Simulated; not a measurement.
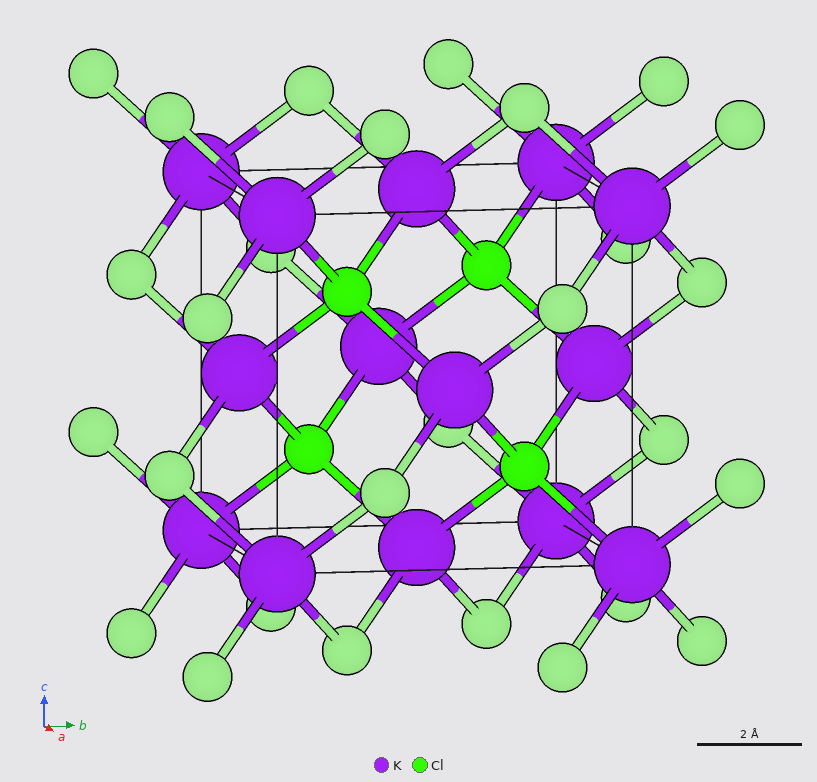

Crystal structure, ball-and-stick style, seen slightly off an axis. The drawn cell (a repeat of the simulation cell) is drawn as a box. Outside the box, the atoms bonded to those within are drawn, in fainter colours.

KCl, a = 7.015 Å, b = 7.015 Å, c = 6.982 Å, α = 90.00°, β = 90.00°, γ = 90.00°. Strictly the space group is I-4m2 (No. 119, within 0.01 Å). It is a distorted form of a face-centred cubic structure, space group F-43m (No. 216) within 0.25 Å: zinc blende (sphalerite type). It goes back to a structure type filled with these elements by a generator (whether the compound takes this form wasn't checked). The cell was then strained or its atoms displaced on purpose. It went into a calculation with the program.

This one geometry was computed with an electronic-structure code (DFT, plane waves, PAW) at three levels of theory: HSE06, r2SCAN and PBE. It was relaxed with r2SCAN and then strained.

**How does the band gap change with the level of theory?**

PBE: a gap of 4.78 eV, indirect; r2SCAN: a gap of 5.36 eV, indirect; HSE06: a gap of 6.03 eV, indirect.

**Collect the results in a table.**

| level | cutoff (eV) | k-mesh of the run's cell | gap (eV) | pressure (GPa) |
| --- | --- | --- | --- | --- |
| HSE06 | 420 | 4×4×4 | 6.03 | 0.2 |
| r2SCAN | 500 | 6×6×6 | 5.36 | 0.1 |
| PBE | 420 | 6×6×6 | 4.78 | 0.3 |

Gaps are taken on the k-mesh or band path of each run.

Wall time of the runs with 2 atoms in the input: PBE single point, 1.3 s; r2SCAN single point, 3.1 s; HSE06 single point, 17 s. They ran on 4 threads (processor not recorded). This isn't a like-for-like benchmark. The program was a development build.
